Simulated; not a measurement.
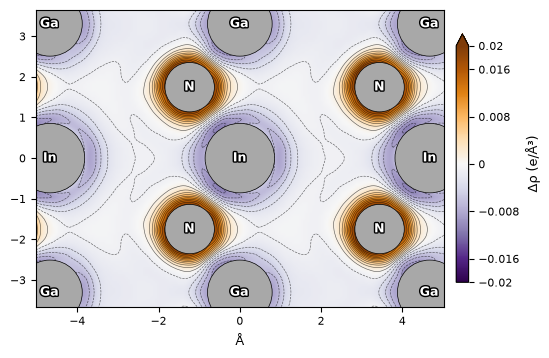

InGa$_{3}$N$_{4}$. Difference of the valence pseudo-densities of two functionals at the same geometry, on the (11̄0) plane of the calculation cell: one of LDA and PBE less the other.

Space group P-43m; a structure generated by program, which may or may not match a known phase.

Both computed with an electronic-structure code (plane waves, PAW), on the same k-point mesh. Grey discs cover the atomic cores.

Which was subtracted from which, and what does the map show?

Answer. It is PBE less LDA. Against LDA, PBE gives less density around In (−0.008 e/Å³ on average at 1.1 Å from the nucleus), less density around Ga (−0.005 e/Å³ on average at 1.0 Å from the nucleus), more density around N (+0.011 e/Å³ on average at 0.8 Å from the nucleus) and a change of −0.005 e/Å³ at the midpoint of Ga–N and −0.007 e/Å³ at the midpoint of In–N.

Wall time of the runs with 8 atoms in the input: LDA single point, 35 s; PBE single point, 36 s. They ran on 4 threads of Arm Neoverse V1. This isn't a like-for-like benchmark. The hosts were shared, so the times are rough. The program was a development build.
